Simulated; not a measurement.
Geometry relaxation of GaN (part 2 of 2)

The same run, continued: GaN (Pm-3m, 2 atoms in the cell); DFT, PBE, PAW with the program's default frozen-core files, scalar-relativistic, no spin polarisation; cutoff 420 eV, 14×14×14 k-mesh, Fermi–Dirac smearing of 0.08 eV. The structure was built on a prototype by a generator; it need not be a known phase. Its volume is 0.87 times that of the source entry. It belongs to a series of runs on one base structure; here: CsCl relaxed under pressure, PAW files.

**Output, continued**
```
SCF iter   1: F=—  HF=-4164.586711 eV  |F-HF|=—  |Δ(HF+E_count)|=         —  Δρ=5.98e-4  dr2=7.26e-5  ethr=4.09e-7  ⟨swp⟩=1.4  Hψ=8370  notcnv=0
preconditioner: auto → none  [metal: Δε(μ)=0.020 eV  Ē_g=18.707 eV  σ=0.080 eV  W_gap=0.06  n_scr=6 (ndim 8)  ℏωp=36.4 eV  f_vac=0.000  D(μ)=1.10/eV (n_scr^D=6)]
SCF iter   2: F=—  HF=-4164.586621 eV  |F-HF|=—  |Δ(HF+E_count)|=   8.99e-5  Δρ=2.60e-4  dr2=1.44e-5  ethr=4.04e-7  ⟨swp⟩=1.0  Hψ=1560  notcnv=0
iter 3 did not close the SCF: its close was put off for the readings that it lacked (scf_convergence_deferred on its scf_iter line)
SCF iter   3: F=-4164.586618 eV  HF=-4164.586618 eV  |F-HF|=1.40e-7  |Δ(HF+E_count)|=   2.99e-6  Δρ=3.38e-5  dr2=7.84e-8  ethr=8.00e-8  ⟨swp⟩=1.8  Hψ=1693  notcnv=0
iter 4 did not close the SCF: its close was put off for the readings that it lacked (scf_convergence_deferred on its scf_iter line)
SCF iter   4: F=-4164.586618 eV  HF=-4164.586618 eV  |F-HF|=1.24e-8  |Δ(HF+E_count)|=   4.88e-8  Δρ=9.48e-6  dr2=1.14e-8  ethr=4.35e-10  ⟨swp⟩=2.0  Hψ=2555  notcnv=0
iter 5 did not close the SCF: its close was put off for the readings that it lacked (scf_convergence_deferred on its scf_iter line)
SCF iter   5: F=-4164.586618 eV  HF=-4164.586618 eV  |F-HF|=1.23e-9  |Δ(HF+E_count)|=  5.46e-12  Δρ=2.61e-6  dr2=7.58e-10  ethr=6.35e-11  ⟨swp⟩=2.3  Hψ=2531  notcnv=0
SCF iter   6: F=-4164.586618 eV  HF=-4164.586618 eV  |F-HF|=2.18e-11  |Δ(HF+E_count)|=  7.09e-11  Δρ=3.34e-7  dr2=1.44e-11  ethr=4.21e-12  ⟨swp⟩=1.3  Hψ=4713  notcnv=0
SCF 7 converged in 6 iterations: F = -4164.586618 eV  dr2 = 1.44e-11
relax step   7: F+E_penalty+E_count = -4164.58661783 eV  Δ(F+E_penalty+E_count) = -4.691e-3 eV  max|allowed force component| = 1.233e-30 eV/Å  Δτ_max = 0.0000 Å  P = +18.023 GPa  Ω = 18.721 Å³  energy of the carried Pulay correction = -1.419e-4 eV  (6 SCF iters, dr2 threshold 2.00e-7 eV, accepted)
iter 1 solved again at ethr=4.51e-9 eV; its pass at ethr=3.10e-3 eV (dr2=8.12e-7 eV) is discarded
SCF iter   1: F=—  HF=-4164.586823 eV  |F-HF|=—  |Δ(HF+E_count)|=         —  Δρ=1.29e-5  dr2=6.18e-9  ethr=4.51e-9  ⟨swp⟩=3.1  Hψ=12651  notcnv=0
preconditioner: auto → none  [metal: Δε(μ)=0.020 eV  Ē_g=18.706 eV  σ=0.080 eV  W_gap=0.06  n_scr=6 (ndim 8)  ℏωp=36.4 eV  f_vac=0.000  D(μ)=1.10/eV (n_scr^D=6)]
SCF iter   2: F=—  HF=-4164.586746 eV  |F-HF|=—  |Δ(HF+E_count)|=   7.70e-5  Δρ=5.78e-6  dr2=1.20e-9  ethr=3.44e-11  ⟨swp⟩=2.0  Hψ=2668  notcnv=0
SCF iter   3: F=—  HF=-4164.586746 eV  |F-HF|=—  |Δ(HF+E_count)|=   2.39e-9  Δρ=1.21e-6  dr2=6.95e-11  ethr=6.67e-12  ⟨swp⟩=2.2  Hψ=2580  notcnv=0
SCF iter   4: F=—  HF=-4164.586746 eV  |F-HF|=—  |Δ(HF+E_count)|=  9.09e-11  Δρ=3.49e-7  dr2=7.07e-12  ethr=1.00e-12  ⟨swp⟩=2.3  Hψ=2633  notcnv=0
iter 5 did not close the SCF: its close was put off for the readings that it lacked (scf_convergence_deferred on its scf_iter line)
SCF iter   5: F=-4164.586746 eV  HF=-4164.586746 eV  |F-HF|=9.09e-13  |Δ(HF+E_count)|=  9.09e-13  Δρ=8.23e-8  dr2=8.53e-13  ethr=1.00e-12  ⟨swp⟩=1.0  Hψ=1560  notcnv=0
iter 6 did not close the SCF: its close was put off for the readings that it lacked (scf_convergence_deferred on its scf_iter line)
SCF iter   6: F=-4164.586746 eV  HF=-4164.586746 eV  |F-HF|=0.00e0  |Δ(HF+E_count)|=  9.09e-13  Δρ=1.04e-8  dr2=7.09e-15  ethr=1.00e-12  ⟨swp⟩=1.0  Hψ=1560  notcnv=0
iter 7 did not close the SCF: its close was put off for the readings that it lacked (scf_convergence_deferred on its scf_iter line)
SCF iter   7: F=-4164.586746 eV  HF=-4164.586746 eV  |F-HF|=0.00e0  |Δ(HF+E_count)|=  9.09e-13  Δρ=1.50e-9  dr2=2.37e-16  ethr=1.00e-12  ⟨swp⟩=1.0  Hψ=1560  notcnv=0
iter 8 did not close the SCF: its close was put off for the readings that it lacked (scf_convergence_deferred on its scf_iter line)
SCF iter   8: F=-4164.586746 eV  HF=-4164.586746 eV  |F-HF|=1.82e-12  |Δ(HF+E_count)|=  9.09e-13  Δρ=3.78e-10  dr2=5.01e-18  ethr=1.00e-12  ⟨swp⟩=1.0  Hψ=1560  notcnv=0
SCF iter   9: F=-4164.586746 eV  HF=-4164.586746 eV  |F-HF|=9.09e-13  |Δ(HF+E_count)|=    0.00e0  Δρ=5.27e-11  dr2=1.04e-19  ethr=1.00e-12  ⟨swp⟩=1.6  Hψ=3754  notcnv=0
SCF 8 converged in 9 iterations: F = -4164.586746 eV  dr2 = 1.04e-19
relax step   8: F+E_penalty+E_count = -4164.58674633 eV  Δ(F+E_penalty+E_count) = -1.285e-4 eV  max|allowed force component| = 8.217e-31 eV/Å  Δτ_max = 0.0000 Å  P = +18.026 GPa  Ω = 18.721 Å³  stress off target by 2.58e-2 GPa  SCF on the basis re-selected at this cell (its energy is not comparable with the rows above)  (9 SCF iters)
```

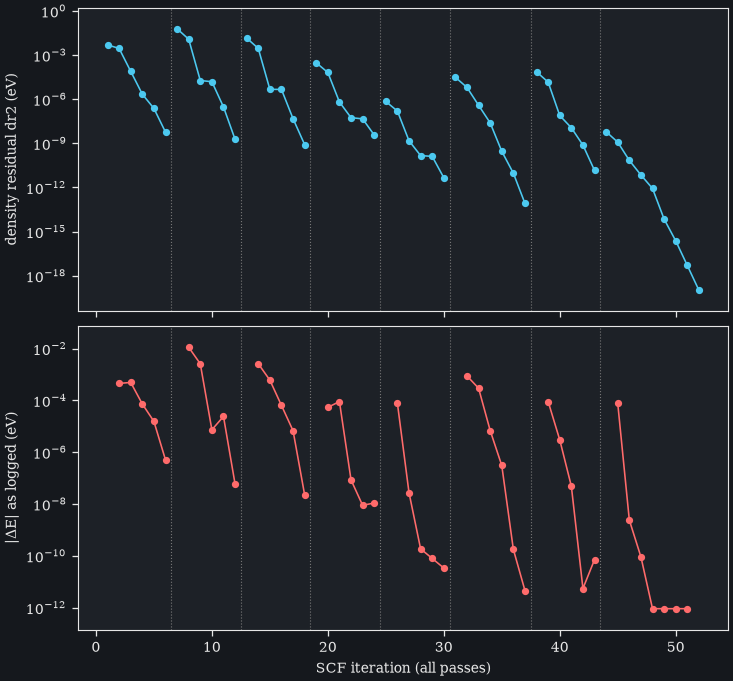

Figure 1. Convergence of the self-consistent field: density residual dr2 and size of the energy change against the SCF iteration. The dotted lines part the SCF passes of the relaxation: geometry steps, rejected trials and re-solves on a re-selected basis. The 8 passes take 6 to 9 iterations each, 52 in all.

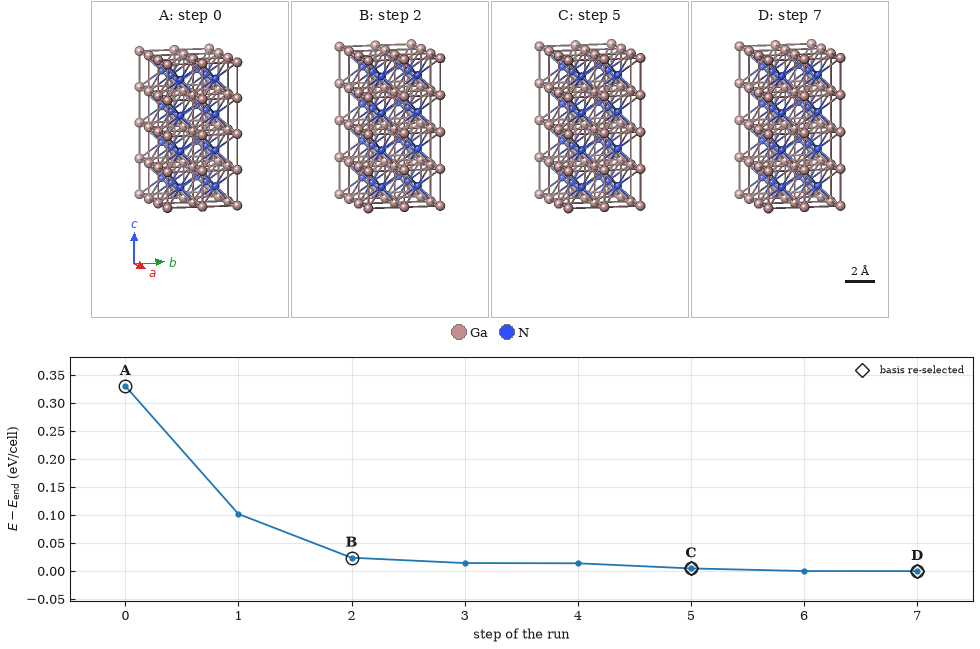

Figure 2. Frames of the relaxation (ball-and-stick view of the cell of the calculation, repeated 3 × 2 × 4, seen slightly off an axis) above the curves, on which the letters mark them (the first geometry is step 0 here and step 1 in the log).

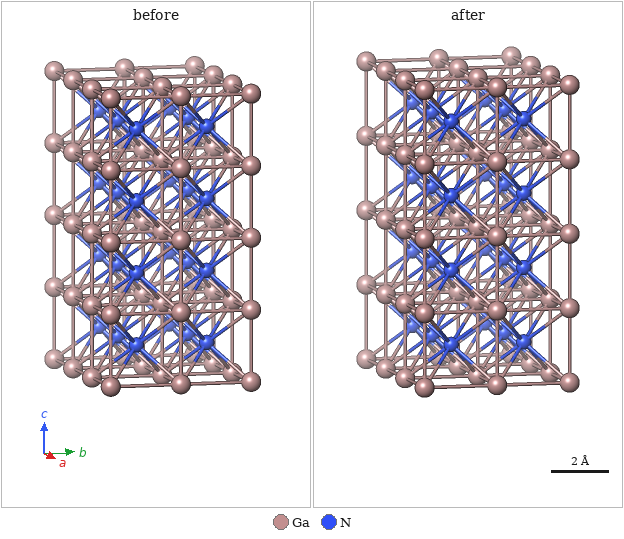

Figure 3. Before (left) and after (right) the relaxation, at one scale (ball-and-stick view of the cell of the calculation, repeated 3 × 2 × 4, seen slightly off an axis). No atom moves by more than 0.005 Å relative to the cell. Cell: a = b = c 2.570 → 2.655 Å (+3.3 %). Volume +10.2 %. Distances before and after: Ga1–Ga1 2.570 → 2.655 Å, Ga1–N2 2.226 → 2.300 Å. The space group stays Pm-3m (No. 221). The energy falls by 0.330 eV per cell of the calculation in 5 geometry steps. All forces vanish by symmetry, so only the cell relaxes. Pressure: 45.05 GPa at the start and 18.03 GPa at the end. The energy change given includes the shifts at the re-selections in mid-walk, which come without any move. A last SCF at the same geometry on a re-selected plane-wave basis shifts the energy by −0.1 meV per cell of the calculation. (Atoms are counted from 1 in the order of the input.)

```
basis re-selected at this cell: Δ(F+E_penalty+E_count) = -1.285e-4 eV, ΔP = +0.003 GPa vs the last step (what re-selecting the basis moved, of the pressure what is left beyond the Pulay correction that the steps carried, after the strain that the cell walked since its last selection, with what the two solves' SCF thresholds leave and, on support functions, any second-order correction that the steps lacked; it is no measure of the basis error at this ecutwfc). This SCF's stress stands 2.58e-2 GPa from its target on what of the cell is left free (relax.cell.stress_tol is 3.00e-2 GPa) and its largest allowed force component is 8.22e-31 eV/Å (relax.f_tol is 5.00e-3 eV/Å): within both
SCF converged after 9 iterations
Free energy (F): -4164.586746 eV
Harris-Foulkes:  -4164.586746 eV  (|F-HF|=9.09e-13)
Internal energy: -4164.564040 eV  (E = F + TS)
E sigma→0 (E₀):  -4164.575393 eV
Entropy (-TS):   -0.022707 eV (-11.353 meV/atom)
Fermi energy:    14.243472 eV
--- Per-component energies (eV) ---
  E_band       = 51.087672
  E_kinetic    = 246.261270
  E_local      = -1625.707425  (includes V_loc(G=0)·N_el)
  E_nonlocal   = 475.816894
  E_hartree    = 763.533603
  E_xc         = -128.893084
  E_vxc        = -134.305311  (∫ρ·V_xc dr)
  E_paw        = -2120.384337  (= ΣΔE_a)
  E_vpaw       = -438.044963  (= ΣTr[D̂ρ^β])
  E_aug_tail   = 0.000003  (compensation charges beyond the density's cutoff)
  E_ewald      = -1775.190963
  E_smearing   = -0.022707  (= −TS)
  E_closure    = -0.000000  (closes the sum)
  Σ components = -4164.586746   (vs F -4164.586746, Δ=0.00e0)
--- Forces (eV/Å), atoms counted from 1 ---
  atom   1  Ga     0.00000000    -0.00000000     0.00000000
  atom   2  N      0.00000000     0.00000000    -0.00000000
  max |Σ_I F_I| component: 1.51e-30 eV/Å
--- Stress (GPa, compression-positive) ---
       18.025791      -0.000000       0.000000
       -0.000000      18.025791       0.000000
        0.000000       0.000000      18.025791
  P = ⅓ Tr σ = 18.0258 GPa (180.258 kbar)
--- Band table (eV; the first three rows and the last of 120) ---
  k-point 0: bands = ["-3.7823", "-1.3332", "-1.3332", "-0.7013", "-0.7013", "-0.7013", "12.7596", "12.7596", "12.7596", "13.1248", "24.3033", "24.3033", "29.0148"]
  k-point 1: bands = ["-3.6959", "-1.3303", "-1.3146", "-0.7129", "-0.7129", "-0.7004", "11.5700", "12.8256", "12.8256", "14.0794", "24.2845", "24.3929", "28.8678"]
  k-point 2: bands = ["-3.4408", "-1.3221", "-1.2621", "-0.7451", "-0.7451", "-0.6978", "10.0568", "13.0152", "13.0152", "14.9733", "24.0373", "24.6620", "28.4381"]
  k-point 119: bands = ["-1.2887", "-1.2887", "-1.2887", "-0.5317", "-0.5317", "2.3899", "10.9407", "10.9407", "10.9407", "15.6074", "15.6074", "15.6074", "18.1122"]
--- Relaxed structure (6 steps of the walk, 6 accepted, 2 SCFs on fresh bases) ---
  F+E_penalty+E_count = -4164.58674633 eV   max|allowed force component| = 8.217e-31 eV/Å   (the final SCF, on the basis selected at the relaxed cell)
  cell:  # Å, volume = 18.7211 Å³
    - [2.655282296976679, 3.371380491190364e-33, 2.0553283625257533e-33]
    - [3.49977582081618e-33, 2.655282296976679, -6.419766481290786e-35]
    - [1.9269330328999373e-33, -6.419766481290786e-35, 2.655282296976679]
  atoms:
    - { symbol: Ga, position: [7.492981462057876e-35, -1.2488302436754316e-34, 9.99064194940446e-35] }
    - { symbol: N, position: [0.5, 0.5, 0.5] }
```

**Trajectory as extended XYZ (Å, eV, eV/Å), 8 frames, from step=1 to step=8**
```
2
Lattice="2.5703 0.0000 0.0000 0.0000 2.5703 0.0000 0.0000 0.0000 2.5703" Properties=species:S:1:pos:R:3:forces:R:3 step=1 energy=-4164.25644 pressure_GPa=45.05
Ga    0.0000    0.0000    0.0000    0.0000   0.0000   0.0000
N     1.2852    1.2852    1.2852    0.0000   0.0000   0.0000
2
Lattice="2.6222 0.0000 0.0000 0.0000 2.6222 0.0000 0.0000 0.0000 2.6222" Properties=species:S:1:pos:R:3:forces:R:3 step=2 energy=-4164.48479 pressure_GPa=26.87
Ga    0.0000    0.0000    0.0000    0.0000   0.0000   0.0000
N     1.3111    1.3111    1.3111    0.0000   0.0000   0.0000
2
Lattice="2.6491 0.0000 0.0000 0.0000 2.6491 0.0000 0.0000 0.0000 2.6491" Properties=species:S:1:pos:R:3:forces:R:3 step=3 energy=-4164.56282 pressure_GPa=19.13
Ga    0.0000    0.0000    0.0000    0.0000   0.0000   0.0000
N     1.3245    1.3245    1.3245    0.0000   0.0000   0.0000
2
Lattice="2.6531 0.0000 0.0000 0.0000 2.6531 0.0000 0.0000 0.0000 2.6531" Properties=species:S:1:pos:R:3:forces:R:3 step=4 energy=-4164.57236 pressure_GPa=18.05
Ga    0.0000    0.0000    0.0000    0.0000   0.0000   0.0000
N     1.3265    1.3265    1.3265    0.0000   0.0000   0.0000
2
Lattice="2.6533 0.0000 0.0000 0.0000 2.6533 0.0000 0.0000 0.0000 2.6533" Properties=species:S:1:pos:R:3:forces:R:3 step=5 energy=-4164.57279 pressure_GPa=18.00
Ga    0.0000    0.0000    0.0000    0.0000   0.0000   0.0000
N     1.3266    1.3266    1.3266    0.0000   0.0000   0.0000
2
Lattice="2.6533 0.0000 0.0000 0.0000 2.6533 0.0000 0.0000 0.0000 2.6533" Properties=species:S:1:pos:R:3:forces:R:3 step=6 energy=-4164.58193 pressure_GPa=18.54
Ga    0.0000    0.0000    0.0000    0.0000   0.0000   0.0000
N     1.3266    1.3266    1.3266    0.0000   0.0000   0.0000
2
Lattice="2.6553 0.0000 0.0000 0.0000 2.6553 0.0000 0.0000 0.0000 2.6553" Properties=species:S:1:pos:R:3:forces:R:3 step=7 energy=-4164.58662 pressure_GPa=18.02
Ga    0.0000    0.0000    0.0000    0.0000   0.0000   0.0000
N     1.3276    1.3276    1.3276    0.0000   0.0000   0.0000
2
Lattice="2.6553 0.0000 0.0000 0.0000 2.6553 0.0000 0.0000 0.0000 2.6553" Properties=species:S:1:pos:R:3:forces:R:3 step=8 energy=-4164.58675 pressure_GPa=18.03
Ga    0.0000    0.0000    0.0000    0.0000   0.0000   0.0000
N     1.3276    1.3276    1.3276    0.0000   0.0000   0.0000
```

This output came from the following input.

**Input**
```yaml
crystal:
  lattice:
    - [2.5703119034, 0.0, 0.0]
    - [0.0, 2.5703119034, 0.0]
    - [0.0, 0.0, 2.5703119034]
  atoms:
    - { symbol: Ga, position: [0.0, 0.0, 0.0] }
    - { symbol: "N", position: [0.5, 0.5, 0.5] }
kpoints:
  mp_grid: { grid: [14, 14, 14] }
scf:
  occupations: { method: fermi_dirac, width: 0.08 }
hamiltonian:
  xc: pbe
  pseudopotentials: { kind: paw }
output:
  forces: true
  stress: true
  eigenvalues: true
relax:
  f_tol: 0.005
  max_steps: 40
  cell: { p_target: 18.0, stress_tol: 0.03 }
```

Launched with:
```bash
dft run input.yaml --threads 1 --pin off --max-ram 3584MiB --backend cpu --events-out ev --progress --plain --runs-dir out
```

**Summary**

```csv
quantity,value
outcome,converged
space group (tolerance 0.01 Å),Pm-3m (221)
electrons treated,18
free energy,−4164.5867 eV
Fermi energy,14.243 eV
pressure,18.03 GPa
final volume,18.72 Å³
largest force (length of the vector) at the end,under 0.001 eV/Å
final cell,"a = 2.655 Å, b = 2.655 Å, c = 2.655 Å, α = 90.00°, β = 90.00°, γ = 90.00°"
hardware,"1 thread of Arm Neoverse V1, 24 GiB of memory available, shared host"
wall time,19 s
peak memory,0.31 GiB
```

**Notes**

The cell was relaxed to the target pressure of the input; what is minimised is then the enthalpy E + pV.
